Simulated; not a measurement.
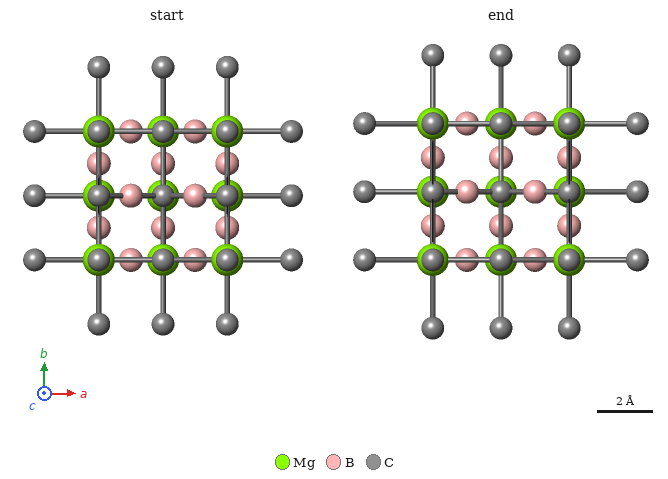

The structure of crystalline MgB2C2 (built on the BaCu2O2-141 type type) before (left) and after (right) a relaxation, at one scale.

The picture is a ball-and-stick view of the conventional cell (2 times the calculation's cell), seen along the c axis. Lengths and directions refer to the drawn axes.

Method: DFT, PBEsol, plane waves, PAW. Set-up: plane-wave cutoff 420 eV; k-point mesh 6 × 6 × 6; occupations fermi dirac; smearing width 0.03 eV; no spin polarisation; cell and atoms relaxed; force threshold 0.01 eV/Å; at most 120 steps.

Q: What changed between the two?

A: After 8 accepted moves (11 points after the start) the energy has fallen by 111 meV per atom. The largest force component goes from 3 to under 0.0001 eV/Å. Pressure: 1.44 GPa at the start and 0.00 GPa at the end. At 3 points the geometry stayed and the basis and grid were re-selected for the new cell (energy shift of 3.3 meV per atom at most each time). The largest moves relative to the cell, 0.19 Å, are those of C atoms. B and Mg stay in place. The drawn cell changes as follows: a = b 4.701 → 4.991 Å (+6.2 %), c 8.289 → 8.168 Å (−1.5 %); the volume changes by +11.1 %. Near-neighbour distances that change, for instance: C–Mg 2.353 → 2.513 Å, C–Mg 2.179 → 2.338 Å, B–C 1.499 → 1.443 Å. Bond angles that change, for instance: B–C–B 103.3° → 119.7°, C–Mg–C 174.8° → 166.5°, Mg–C–Mg 174.8° → 166.5°. The space group stays I4_1/amd (No. 141).

Time and hardware: the PBEsol relaxation behind this (10 atoms in its input) took 17 s on 4 threads of Arm Neoverse V2, with a peak memory of 0.46 GiB. The command was `dft run input.yaml --threads 4 --pin off --max-ram 4608MiB --backend cpu --events-out ev --progress --plain --runs-dir out`. The host was shared with other jobs. The program was a development build.
